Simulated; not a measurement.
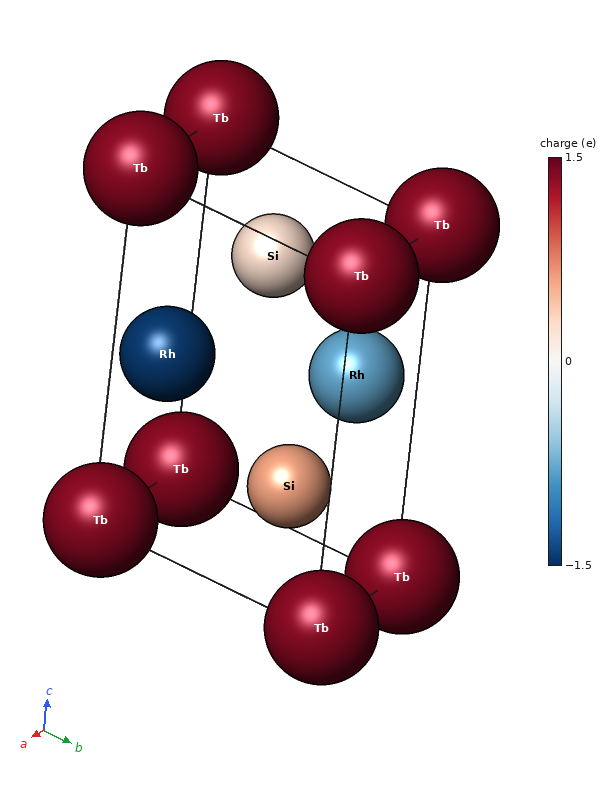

The crystal in a spheres-only representation, seen slightly off an axis. The frame is the cell (the run's own, in a reduced setting); atoms at its boundary are shown with their periodic copies. The atoms of this TbSi₂Rh₂ cell are coloured by their Bader charge.

Method: DFT, PAW plane waves, PBE; 420 eV cutoff, k-points about 0.34 Å⁻¹ apart, Fermi-Dirac smearing of 0.1 eV, no spin polarisation (a spin-restricted run, not always the ground state). The pressure of the cell is 28 GPa.

Q: Give the charges by element.

A: Most positive: Tb; most negative: Rh. Charges: about Tb +1.3 e; Si +0.3 to +0.6 e; Rh -1.4 to -0.8 e.

What is drawn is a known structure type with the cell strained and the atoms shaken on purpose; it hasn't been relaxed. A calculation with the program used it as input.

At this level of theory the cell isn't at rest (compressed, at 28 GPa and force components up to 12.6 eV/Å), so its distances can differ from those at equilibrium, the more so the softer the solid.

Timing: the run behind this (5 atoms in its input) took 2.1 min of wall time on one thread (processor not recorded). The program was a development build.
